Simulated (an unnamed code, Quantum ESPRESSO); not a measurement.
# honeycomb AlN, 1 layer in a field-effect set-up, part 3 of 7

Wanted: induced charge and band edges of honeycomb AlN, 1 layer beside a charged plate.

Quantum ESPRESSO 7.5; plane-wave DFT, LDA, GBRV ultrasoft pseudopotentials; geometry by the unnamed code with PAW datasets.

So far. Step 3 (Self-consistent run: neutral sheet, no gate): The run needed 18 iterations to bring the estimated error under 1e-07 Ry.

**6. Bands along a path: neutral sheet, no gate**

A bands run reads the converged density and follows the path given under K_POINTS.

Contents of g0.bands.in:

```
&control
  prefix = 'g0.bands'
  outdir = './out'
  pseudo_dir = './pseudo'
  calculation = 'bands'
  tefield = .true.
  dipfield = .true.
/
&system
  ibrav = 0
  nat = 2
  ntyp = 2
  ecutwfc = 40
  ecutrho = 200
  occupations = 'smearing'
  smearing = 'fd'
  degauss = 0.004
  edir = 3
  emaxpos = 0.251636
  eopreg = 0.01
  eamp = 0.0
  nbnd = 10
/
&electrons
  conv_thr = 1e-07
  mixing_beta = 0.4
  electron_maxstep = 120
  mixing_mode = 'local-TF'
/
ATOMIC_SPECIES
  N   14.0070  n_lda_v1.2.uspp.F.UPF
  Al  26.9815  al_lda_v1.uspp.F.UPF
CELL_PARAMETERS angstrom
  3.12865783096724 0.00000000000000 -0.00000000000000
  -1.56432891548362 2.70949716136675 -0.00000000000000
  -0.00000000000000 -0.00000000000000 22.00000000000000
ATOMIC_POSITIONS crystal
  N   0.666666666667 0.333333333333 0.500000232546
  Al  0.333333333333 0.666666666667 0.499999767454
K_POINTS crystal_b
4
  0.0000000000 0.0000000000 0.0000000000 14
  0.5000000000 0.0000000000 0.0000000000 14
  0.3333333333 0.3333333333 0.0000000000 14
  0.0000000000 0.0000000000 0.0000000000 1
```

Command:

```bash
$ cp -r out/g0.save out/g0.bands.save
$ cp out/g0.xml out/g0.bands.xml
$ OMP_NUM_THREADS=1 mpirun -n 2 pw.x -nk 2 -in g0.bands.in > g0.bands.out
```

What it wrote:

```text
[banner, memory and clock lines left out]
Program PWSCF v.7.5 starts

          URL

     Presently no symmetry can be used with electric field

     Atomic positions and unit cell read from directory:
     ./out/g0.bands.save/

     G-vector sticks info

     bravais-lattice index     =            0
     lattice parameter (alat)  =       5.9123  a.u.
     unit-cell volume          =    1258.5372 (a.u.)^3
     number of atoms/cell      =            2
     number of atomic types    =            2
     number of electrons       =         8.00
     number of Kohn-Sham states=           10
     kinetic-energy cutoff     =      40.0000  Ry
     charge density cutoff     =     200.0000  Ry
     Exchange-correlation= SLA  PZ   NOGX NOGC
                           (   1   1   0   0   0   0   0)

     celldm(1)=   5.912306  celldm(2)=   0.000000  celldm(3)=   0.000000
     celldm(4)=   0.000000  celldm(5)=   0.000000  celldm(6)=   0.000000

     crystal axes: (cart. coord. in units of alat)
               a(1) = (   1.000000   0.000000  -0.000000 )
               a(2) = (  -0.500000   0.866025  -0.000000 )
               a(3) = (  -0.000000  -0.000000   7.031769 )

     reciprocal axes: (cart. coord. in units 2 pi/alat)
               b(1) = (  1.000000  0.577350  0.000000 )
               b(2) = (  0.000000  1.154701  0.000000 )
               b(3) = (  0.000000  0.000000  0.142212 )

     PseudoPot. # 1 for N  read from file:
     ./pseudo/n_lda_v1.2.uspp.F.UPF
     Pseudo is Ultrasoft + core correction, Zval =  5.0
     Generated by new atomic code, or converted to UPF format
     Using radial grid of  729 points,  4 beta functions with:
                l(1) =   0
                l(2) =   0
                l(3) =   1
                l(4) =   1
     Q(r) pseudized with  8 coefficients,  rinner =    0.900   0.900   0.900

     PseudoPot. # 2 for Al read from file:
     ./pseudo/al_lda_v1.uspp.F.UPF
     Pseudo is Ultrasoft + core correction, Zval =  3.0
     Generated by new atomic code, or converted to UPF format
     Using radial grid of  893 points,  3 beta functions with:
                l(1) =   0
                l(2) =   1
                l(3) =   2
     Q(r) pseudized with  8 coefficients,  rinner =    0.900   0.900   0.900
                                                       0.900   0.900

     atomic species   valence    mass     pseudopotential
     N                 5.00    14.00700     N ( 1.00)
     Al                3.00    26.98150     Al( 1.00)

     No symmetry found

   Cartesian axes

     site n.     atom                  positions (alat units)
         1        N      tau(   1) = (   0.5000000   0.2886751   3.5158863  )
         2        Al     tau(   2) = (  -0.0000000   0.5773503   3.5158830  )

     number of k points=    43  Fermi-Dirac smearing, width (Ry)=  0.0040
                       cart. coord. in units 2pi/alat
        k(    1) = (   0.0000000   0.0000000   0.0000000), wk =   0.0465116
        k(    2) = (   0.0357143   0.0206197   0.0000000), wk =   0.0465116
        k(    3) = (   0.0714286   0.0412393   0.0000000), wk =   0.0465116
        k(    4) = (   0.1071429   0.0618590   0.0000000), wk =   0.0465116
        k(    5) = (   0.1428571   0.0824786   0.0000000), wk =   0.0465116
        k(    6) = (   0.1785714   0.1030983   0.0000000), wk =   0.0465116
        k(    7) = (   0.2142857   0.1237179   0.0000000), wk =   0.0465116
        k(    8) = (   0.2500000   0.1443376   0.0000000), wk =   0.0465116
        k(    9) = (   0.2857143   0.1649572   0.0000000), wk =   0.0465116
        k(   10) = (   0.3214286   0.1855769   0.0000000), wk =   0.0465116
        k(   11) = (   0.3571429   0.2061965   0.0000000), wk =   0.0465116
        k(   12) = (   0.3928571   0.2268162   0.0000000), wk =   0.0465116
        k(   13) = (   0.4285714   0.2474358   0.0000000), wk =   0.0465116
        k(   14) = (   0.4642857   0.2680555   0.0000000), wk =   0.0465116
        k(   15) = (   0.5000000   0.2886751   0.0000000), wk =   0.0465116
        k(   16) = (   0.4880952   0.3092948   0.0000000), wk =   0.0465116
        k(   17) = (   0.4761905   0.3299144   0.0000000), wk =   0.0465116
        k(   18) = (   0.4642857   0.3505341   0.0000000), wk =   0.0465116
        k(   19) = (   0.4523810   0.3711537   0.0000000), wk =   0.0465116
        k(   20) = (   0.4404762   0.3917734   0.0000000), wk =   0.0465116
        k(   21) = (   0.4285714   0.4123930   0.0000000), wk =   0.0465116
        k(   22) = (   0.4166667   0.4330127   0.0000000), wk =   0.0465116
        k(   23) = (   0.4047619   0.4536324   0.0000000), wk =   0.0465116
        k(   24) = (   0.3928571   0.4742520   0.0000000), wk =   0.0465116
        k(   25) = (   0.3809524   0.4948717   0.0000000), wk =   0.0465116
        k(   26) = (   0.3690476   0.5154913   0.0000000), wk =   0.0465116
        k(   27) = (   0.3571429   0.5361110   0.0000000), wk =   0.0465116
        k(   28) = (   0.3452381   0.5567306   0.0000000), wk =   0.0465116
        k(   29) = (   0.3333333   0.5773503   0.0000000), wk =   0.0465116
        k(   30) = (   0.3095238   0.5361110   0.0000000), wk =   0.0465116
        k(   31) = (   0.2857143   0.4948717   0.0000000), wk =   0.0465116
        k(   32) = (   0.2619048   0.4536324   0.0000000), wk =   0.0465116
        k(   33) = (   0.2380952   0.4123930   0.0000000), wk =   0.0465116
        k(   34) = (   0.2142857   0.3711537   0.0000000), wk =   0.0465116
        k(   35) = (   0.1904762   0.3299144   0.0000000), wk =   0.0465116
        k(   36) = (   0.1666667   0.2886751   0.0000000), wk =   0.0465116
        k(   37) = (   0.1428571   0.2474358   0.0000000), wk =   0.0465116
        k(   38) = (   0.1190476   0.2061965   0.0000000), wk =   0.0465116
        k(   39) = (   0.0952381   0.1649572   0.0000000), wk =   0.0465116
        k(   40) = (   0.0714286   0.1237179   0.0000000), wk =   0.0465116
        k(   41) = (   0.0476190   0.0824786   0.0000000), wk =   0.0465116
        k(   42) = (   0.0238095   0.0412393   0.0000000), wk =   0.0465116
        k(   43) = (   0.0000000   0.0000000   0.0000000), wk =   0.0465116

     Dense  grid:    59917 G-vectors     FFT dimensions: (  27,  27, 192)

     Smooth grid:    42881 G-vectors     FFT dimensions: (  24,  24, 180)

     The potential is recalculated from file :
     ./out/g0.bands.save/charge-density

     negative rho (up, down):  3.817E-04 0.000E+00

     Adding external electric field

     Computed dipole along edir(3) :
        Dipole                0.0003 Ry au,          0.0008 Debye
        Dipole field          0.0000 Ry au,

        Potential amp.       -0.0003 Ry
        Total length         41.1582 bohr

     Starting wfcs are    8 randomized atomic wfcs +    2 random wfcs

     Band Structure Calculation
     Davidson diagonalization with overlap

     ethr =  1.25E-09,  avg # of iterations = 61.8

     End of band structure calculation

          k = 0.0000 0.0000 0.0000 (  5309 PWs)   bands (ev):

   -17.7562  -6.5471  -4.9487  -4.9487  -1.3250   0.8199   1.1121   1.7950
     1.8123   3.1107

          k = 0.0357 0.0206 0.0000 (  5295 PWs)   bands (ev):

   -17.7420  -6.5292  -5.0251  -4.9601  -1.2724   0.8398   1.1391   1.8170
     1.8438   3.1439

          k = 0.0714 0.0412 0.0000 (  5321 PWs)   bands (ev):

   -17.7000  -6.4759  -5.2396  -4.9934  -1.1265   0.8985   1.2200   1.8828
     1.9366   3.2419

          k = 0.1071 0.0619 0.0000 (  5323 PWs)   bands (ev):

   -17.6310  -6.3879  -5.5586  -5.0463  -0.9124   0.9928   1.3539   1.9915
     2.0869   3.3997

          k = 0.1429 0.0825 0.0000 (  5317 PWs)   bands (ev):

   -17.5366  -6.2667  -5.9469  -5.1151  -0.6527   1.1166   1.5400   2.1416
     2.2890   3.5562

          k = 0.1786 0.1031 0.0000 (  5336 PWs)   bands (ev):

   -17.4195  -6.3753  -6.1145  -5.1953  -0.3624   1.2583   1.7774   2.3313
     2.5367   3.6879

          k = 0.2143 0.1237 0.0000 (  5352 PWs)   bands (ev):

   -17.2830  -6.8213  -5.9347  -5.2821  -0.0500   1.3986   2.0653   2.5595
     2.8225   3.8412

          k = 0.2500 0.1443 0.0000 (  5360 PWs)   bands (ev):

   -17.1317  -7.2671  -5.7317  -5.3708   0.2781   1.5084   2.4025   2.8273
     3.1324   4.0217

          k = 0.2857 0.1650 0.0000 (  5366 PWs)   bands (ev):

   -16.9713  -7.6970  -5.5118  -5.4569   0.6136   1.5541   2.7861   3.1395
     3.4286   4.2436

          k = 0.3214 0.1856 0.0000 (  5362 PWs)   bands (ev):

   -16.8093  -8.0967  -5.5364  -5.2837   0.9424   1.5152   3.2013   3.5019
     3.6300   4.4057

          k = 0.3571 0.2062 0.0000 (  5368 PWs)   bands (ev):

   -16.6546  -8.4520  -5.6060  -5.0591   1.2424   1.3997   3.5246   3.8480
     3.9156   4.7306

          k = 0.3929 0.2268 0.0000 (  5372 PWs)   bands (ev):

   -16.5174  -8.7488  -5.6629  -4.8531   1.2417   1.4850   3.6449   4.3255
     4.3709   5.1597

          k = 0.4286 0.2474 0.0000 (  5380 PWs)   bands (ev):

   -16.4087  -8.9734  -5.7050  -4.6843   1.0853   1.6489   3.7822   4.8368
     4.8970   5.5872

          k = 0.4643 0.2681 0.0000 (  5396 PWs)   bands (ev):

   -16.3386  -9.1138  -5.7308  -4.5723   0.9718   1.7356   3.9383   5.2255
     5.4886   5.8765

          k = 0.5000 0.2887 0.0000 (  5392 PWs)   bands (ev):

   -16.3143  -9.1617  -5.7396  -4.5329   0.9304   1.7615   4.0126   5.3813
     5.7564   6.2415

          k = 0.4881 0.3093 0.0000 (  5392 PWs)   bands (ev):

   -16.3122  -9.1556  -5.7629  -4.5299   0.9367   1.7878   4.0172   5.3779
     5.7662   6.2500

          k = 0.4762 0.3299 0.0000 (  5400 PWs)   bands (ev):

   -16.3059  -9.1376  -5.8316  -4.5210   0.9553   1.8649   4.0309   5.3664
     5.7954   6.2753

          k = 0.4643 0.3505 0.0000 (  5394 PWs)   bands (ev):

   -16.2957  -9.1076  -5.9415  -4.5064   0.9861   1.9881   4.0538   5.3422
     5.8436   6.3174

          k = 0.4524 0.3712 0.0000 (  5404 PWs)   bands (ev):

   -16.2819  -9.0657  -6.0866  -4.4867   1.0285   2.1499   4.0856   5.2977
     5.9098   6.3764

          k = 0.4405 0.3918 0.0000 (  5400 PWs)   bands (ev):

   -16.2649  -9.0122  -6.2599  -4.4622   1.0817   2.3416   4.1264   5.2237
     5.9924   6.4521

          k = 0.4286 0.4124 0.0000 (  5406 PWs)   bands (ev):

   -16.2453  -8.9473  -6.4541  -4.4339   1.1446   2.5531   4.1762   5.1122
     6.0889   6.5445

          k = 0.4167 0.4330 0.0000 (  5414 PWs)   bands (ev):

   -16.2239  -8.8712  -6.6621  -4.4027   1.2154   2.7739   4.2354   4.9618
     6.1951   6.6534

          k = 0.4048 0.4536 0.0000 (  5410 PWs)   bands (ev):

   -16.2015  -8.7845  -6.8772  -4.3698   1.2918   2.9931   4.3050   4.7805
     6.3041   6.7786

          k = 0.3929 0.4743 0.0000 (  5428 PWs)   bands (ev):

   -16.1791  -8.6877  -7.0934  -4.3367   1.3706   3.1992   4.3857   4.5834
     6.4055   6.9045

          k = 0.3810 0.4949 0.0000 (  5438 PWs)   bands (ev):

   -16.1579  -8.5813  -7.3053  -4.3050   1.4474   3.3809   4.3886   4.4776
     6.4838   7.0030

          k = 0.3690 0.5155 0.0000 (  5422 PWs)   bands (ev):

   -16.1391  -8.4667  -7.5075  -4.2765   1.5165   3.5286   4.2138   4.5768
     6.5231   7.1171

          k = 0.3571 0.5361 0.0000 (  5408 PWs)   bands (ev):

   -16.1240  -8.3462  -7.6939  -4.2534   1.5715   3.6362   4.0751   4.6726
     6.5191   7.2399

          k = 0.3452 0.5567 0.0000 (  5416 PWs)   bands (ev):

   -16.1139  -8.2280  -7.8535  -4.2379   1.6064   3.7016   3.9862   4.7453
     6.4913   7.3552

          k = 0.3333 0.5774 0.0000 (  5412 PWs)   bands (ev):

   -16.1103  -8.1597  -7.9362  -4.2322   1.6179   3.7237   3.9557   4.7730
     6.4752   7.4162

          k = 0.3095 0.5361 0.0000 (  5410 PWs)   bands (ev):

   -16.1271  -8.3155  -7.7201  -4.2588   1.5828   3.6268   4.0721   4.6772
     6.5220   6.9999

          k = 0.2857 0.4949 0.0000 (  5426 PWs)   bands (ev):

   -16.1821  -8.4463  -7.4036  -4.3462   1.5232   3.3202   4.3765   4.5207
     6.0880   6.2515

          k = 0.2619 0.4536 0.0000 (  5398 PWs)   bands (ev):

   -16.2784  -8.4698  -7.0693  -4.4977   1.4961   2.8524   4.4253   4.7569
     5.3246   5.5641

          k = 0.2381 0.4124 0.0000 (  5396 PWs)   bands (ev):

   -16.4130  -8.3811  -6.7320  -4.7054   1.5182   2.3177   4.3888   4.6137
     4.6830   5.3225

          k = 0.2143 0.3712 0.0000 (  5382 PWs)   bands (ev):

   -16.5781  -8.1866  -6.4032  -4.9527   1.5707   1.7757   3.9415   4.1393
     4.4287   4.7208

          k = 0.1905 0.3299 0.0000 (  5382 PWs)   bands (ev):

   -16.7626  -7.8988  -6.0941  -5.2202   1.2542   1.6133   3.3554   3.6249
     4.1194   4.5677

          k = 0.1667 0.2887 0.0000 (  5370 PWs)   bands (ev):

   -16.9542  -7.5338  -5.8145  -5.4895   0.7656   1.6028   2.8350   3.1827
     3.6161   4.3081

          k = 0.1429 0.2474 0.0000 (  5366 PWs)   bands (ev):

   -17.1416  -7.1102  -5.7457  -5.5717   0.3151   1.5173   2.3823   2.8130
     3.1654   4.0278

          k = 0.1190 0.2062 0.0000 (  5344 PWs)   bands (ev):

   -17.3150  -6.6488  -5.9773  -5.3702  -0.0959   1.3719   1.9977   2.5064
     2.7735   3.8113

          k = 0.0952 0.1650 0.0000 (  5348 PWs)   bands (ev):

   -17.4666  -6.1759  -6.1747  -5.2109  -0.4667   1.2038   1.6815   2.2549
     2.4426   3.6368

          k = 0.0714 0.1237 0.0000 (  5328 PWs)   bands (ev):

   -17.5902  -6.3356  -5.7195  -5.0922  -0.7942   1.0472   1.4340   2.0562
     2.1756   3.4937

          k = 0.0476 0.0825 0.0000 (  5322 PWs)   bands (ev):

   -17.6814  -6.4523  -5.3260  -5.0111  -1.0661   0.9241   1.2558   1.9119
     1.9773   3.2849

          k = 0.0238 0.0412 0.0000 (  5307 PWs)   bands (ev):

   -17.7373  -6.5233  -5.0497  -4.9640  -1.2554   0.8464   1.1481   1.8244
     1.8542   3.1549

          k = 0.0000 0.0000 0.0000 (  5309 PWs)   bands (ev):

   -17.7562  -6.5471  -4.9487  -4.9487  -1.3250   0.8199   1.1121   1.7950
     1.8123   3.1107

     XML data file, pseudopotentials, collected wavefunctions

```

Numbers from this step:

```
valence top, on the run's zero       : -4.232 eV
conduction bottom, on the run's zero : -1.325 eV
```

Band numbers count within the set of bands kept for display. The electronic bands at the labelled points (eV, zero at the highest filled level of the SCF mesh; v1 is the highest filled band, c1 the lowest empty one):

```
point     v3     v2     v1    c1    c2    c3    c4
    Γ  -2.31  -0.71  -0.71  2.91  5.06  5.35  6.03
    M  -4.92  -1.50  -0.30  5.17  6.00  8.25  9.62
    K  -3.92  -3.70   0.01  5.86  7.96  8.19  9.01
    Γ  -2.31  -0.71  -0.71  2.91  5.06  5.35  6.03
```

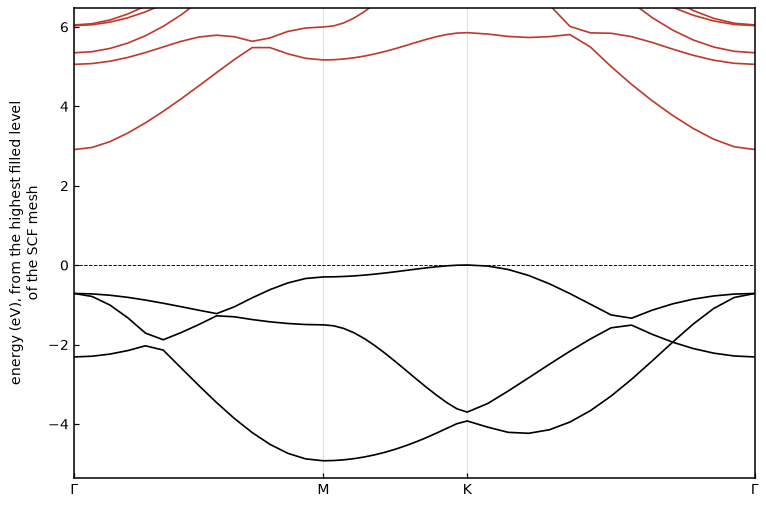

Electronic bands along the path; lines of filled and empty bands in two colours.

Along this path the valence top lies at K and the conduction bottom at Γ.

(Part 3 of 7 ends here.)

[Logs are printed without paths, hosts, clocks, repeated set-up lines and the standing remarks that a program may print on its own settings, such as how far it seeks lower states.]

[Hosts, paths, dates, database ids (printed as entryN), source tags and the programs' standing remarks are cut or masked in the printed files.]

[Maps of the electrostatic potential energy from the unnamed code leave out the sawtooth potential of an applied field or a dipole correction, so their vacuum need not be flat; planar profiles and work functions include it.]
